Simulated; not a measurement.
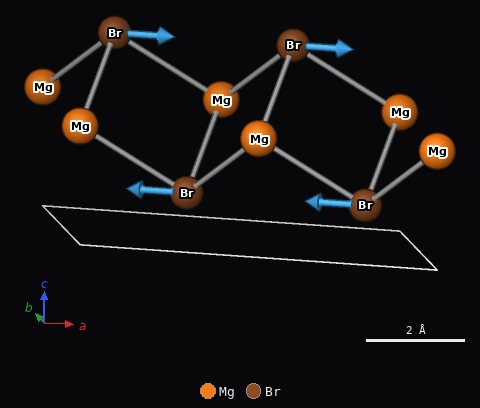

The lowest optical mode of a free-standing layer of MgBr2 (a generated structure), space group P-3m1 (No. 164), at the zone centre. Displacements are drawn as blue arrows; their common scale and sign are arbitrary. Style: ball-and-stick. Shown: the 2 × 1 repeat of the cell, outlined in the plane, without the vacuum, slightly off an axis.

The calculation used DFT PBE, scalar-relativistic, plane waves, PAW. Settings: plane-wave cutoff 420 eV; k-point mesh 6 × 6 × 1; occupations fixed; no spin polarisation.

Frequencies are those without the non-analytic (LO–TO) term.

### Is this crystal at a minimum with respect to the drawn distortion?

Yes: this softest mode has a real frequency, and so have all others here. That speaks for this wave vector alone: the rest of the zone isn't judged here. This is the E_g mode (doubly degenerate; one member of the set is drawn) at 10.7 meV, the lowest optical level, Raman-active by symmetry. The Mg atoms stay at rest; all motion is along a of the drawn cell; atoms of one kind move against one another, with no net shift of their sublattice.

Time and hardware: the PBE phonon run behind this took 5.9 min (wall time) on one thread of Arm Neoverse V1, with a peak memory of 0.91 GiB. Launch command: `dft run input.yaml --threads 1 --pin off --max-ram 2048MiB --backend cpu --events-out ev --progress --plain --runs-dir out`. The host was shared with other jobs. The program was a development build.
